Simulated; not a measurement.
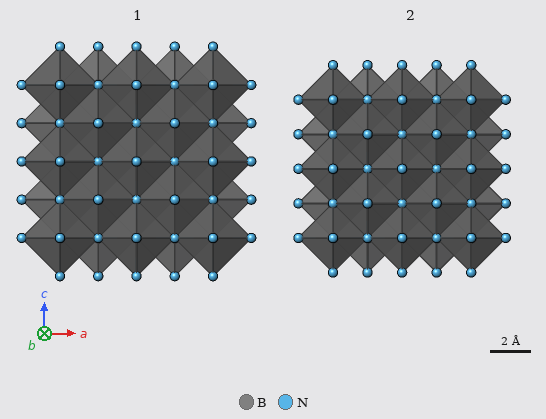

Two geometries of crystalline BN (a generated structure, set up in Fm-3m) (coarse preliminary run), drawn at one scale. One is the start of a relaxation, the other its converged end. The picture is a polyhedral view of the conventional cell (4 times the calculation's cell), repeated 2 × 1 × 2 with one cell outlined, seen along the b axis. Lengths and directions refer to the drawn axes.

Method: DFT PBE, scalar-relativistic, plane waves, PAW. (plane-wave cutoff 420 eV; k-point mesh 8 × 8 × 8; occupations gaussian; smearing width 0.1 eV; no spin polarisation; cell and atoms relaxed; force threshold 0.04 eV/Å; at most 70 steps)

Q: Which one is relaxed?

A: Structure 2 is the relaxed one. The energy falls by 0.957 eV per cell of the calculation in 5 accepted moves (7 points after the start). All forces vanish by symmetry, so only the cell relaxes. The pressure goes from −61.39 to 0.01 GPa. The SCF was repeated twice at an unchanged geometry on a basis and grid sized afresh for the cell, which shifted the energy by 6.5 meV per cell of the calculation at most. No atom moves by more than 0.005 Å relative to the cell. The volume changes by −26.2 %, with a = b = c 3.877 → 3.503 Å (−9.6 %). Among the contacts that change: B–N 1.939 → 1.752 Å. The space group stays Fm-3m (No. 225). Cost: 4.3 s on 1 thread of Intel(R) Xeon(R) Platinum 8375C CPU @ 2.90GHz (Ice Lake) (shared host), peak memory 0.33 GiB.
